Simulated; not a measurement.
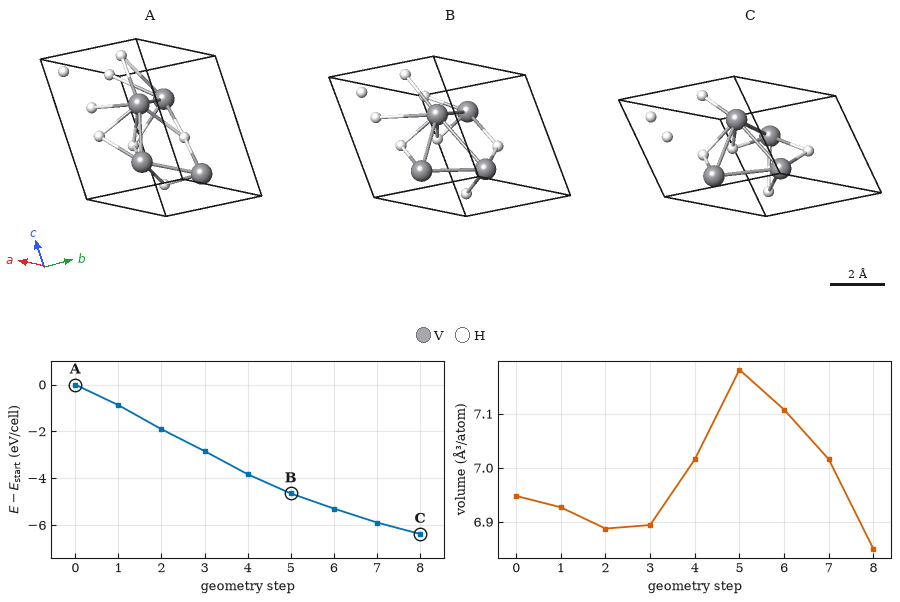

Frames of a relaxation of crystalline VH₂ (a generated structure, set up in P1) (coarse preliminary run), marked on the history of the run. The picture is a ball-and-stick view of the cell of the calculation, reduced to other axes, seen from a free direction. Lengths and directions refer to the drawn axes.

The calculation used DFT PBE, scalar-relativistic, plane waves, PAW.

Input
```yaml
crystal:
  lattice:
    - [-0.0978273046, 2.7563478729, 2.794963428]
    - [2.6926780372, 2.6741014931, -0.0155809248]
    - [-2.8333947831, 5.5045006569, -2.6889410346]
  atoms:
    - { symbol: V, position: [0.7840634974, 0.7756007595, 0.7345078604] }
    - { symbol: V, position: [0.2779853963, 0.22381223, 0.2207463176] }
    - { symbol: V, position: [0.0763967325, 0.1902137125, 0.6044494424] }
    - { symbol: V, position: [0.6279926361, 0.6014367208, 0.1430223268] }
    - { symbol: H, position: [0.0875111121, 0.2284083392, 0.9362017319] }
    - { symbol: H, position: [0.7164432963, 0.6567127226, 0.4400079293] }
    - { symbol: H, position: [0.7001871168, 0.2031650091, 0.9555998427] }
    - { symbol: H, position: [0.1667550111, 0.7542257814, 0.4443361086] }
    - { symbol: H, position: [0.3807952539, 0.3821539487, 0.6897877188] }
    - { symbol: H, position: [0.9451502205, 0.9259575285, 0.1975646628] }
    - { symbol: H, position: [0.1991845046, 0.6647355874, 0.9484687636] }
    - { symbol: H, position: [0.7875352223, 0.1435776603, 0.4353072951] }
basis:
  ecutwfc: 420
kpoints:
  mp_grid: { grid: [6, 6, 6] }
hamiltonian:
  xc: pbe
scf:
  occupations: { method: gaussian, width: 0.2 }
  lower_state_search: "off"
output:
  forces: true
  stress: true
  eigenvalues: true
relax:
  adjacent_minimum: "off"
  f_tol: 0.025
  max_steps: 60
  cell: { stress_tol: 0.25 }
```

Run as
```bash
dft run input.yaml --threads 1 --pin off --max-ram 2048MiB --backend cpu --events-out ev --progress --plain --runs-dir out
```

### Describe the path.

The run was cut off at its time limit before it had confirmed the relaxation, so the last structure need not be the relaxed one. Over 8 geometry steps the energy falls by 6.378 eV per cell of the calculation. The largest force component goes from 1.3 to 0.67 eV/Å. Pressure: 1.02 GPa at the start and 0.61 GPa at the end. The atom that moves furthest relative to the cell is V4 (1.08 Å along [2 −1 1]). Largest moves by element: V 1.08 Å, H 1.03 Å. Cell: a 3.795 → 4.702 Å (+23.9 %), b 3.927 → 4.601 Å (+17.2 %), c 6.716 → 5.084 Å (−24.3 %), α 106.5° → 110.4°, β 90.2° → 87.6°, γ 118.3° → 125.3°. Volume −1.4 %. Near-neighbour distances that change, for instance: V4–H11 2.320 → 4.402 Å, V4–H10 2.277 → 4.013 Å, V4–H9 3.488 → 2.133 Å, V2–H10 2.328 → 3.625 Å. New bonds form: V1–V2 (3.69 → 2.70 Å), V3–H11 (2.60 → 1.86 Å), V3–V4 (3.64 → 2.52 Å). Among the angles between lasting bonds that change: V1–H12–V4 165.8° → 95.7°, V1–H8–V4 169.2° → 101.6°, V2–H5–V3 163.9° → 98.6°. The space group stays P1 (No. 1). From step 0 to 5: V4 moves most (0.74 Å), volume +3.4 %, energy −4.646 eV per cell of the calculation. From step 5 to 8: H6 moves most (0.36 Å), volume −4.6 %, energy −1.732 eV per cell of the calculation.

```json
{"step": "0", "E − E(0), meV/atom": "0.00", "largest force component, eV/Å": "1.3243", "pressure, GPa": "1.02", "volume, Å³/atom": "6.948"}
{"step": "1", "E − E(0), meV/atom": "-72.87", "largest force component, eV/Å": "1.4042", "pressure, GPa": "1.55", "volume, Å³/atom": "6.927"}
{"step": "2", "E − E(0), meV/atom": "-158.71", "largest force component, eV/Å": "1.3137", "pressure, GPa": "4.19", "volume, Å³/atom": "6.888"}
{"step": "3", "E − E(0), meV/atom": "-236.53", "largest force component, eV/Å": "2.0070", "pressure, GPa": "7.10", "volume, Å³/atom": "6.894"}
{"step": "4", "E − E(0), meV/atom": "-318.88", "largest force component, eV/Å": "1.9378", "pressure, GPa": "6.56", "volume, Å³/atom": "7.016"}
{"step": "5", "E − E(0), meV/atom": "-387.17", "largest force component, eV/Å": "1.3715", "pressure, GPa": "4.10", "volume, Å³/atom": "7.182"}
{"step": "6", "E − E(0), meV/atom": "-441.00", "largest force component, eV/Å": "0.9147", "pressure, GPa": "3.36", "volume, Å³/atom": "7.108"}
{"step": "7", "E − E(0), meV/atom": "-490.74", "largest force component, eV/Å": "0.7100", "pressure, GPa": "0.29", "volume, Å³/atom": "7.016"}
{"step": "8", "E − E(0), meV/atom": "-531.46", "largest force component, eV/Å": "0.6686", "pressure, GPa": "0.61", "volume, Å³/atom": "6.850"}
```

Run time: the PBE cell relaxation behind this (12 atoms in its input) was stopped at its time limit after 6.9 min of wall time on one thread of Arm Neoverse V1, with a peak memory of 0.54 GiB. The host was shared, and the program was a development build.
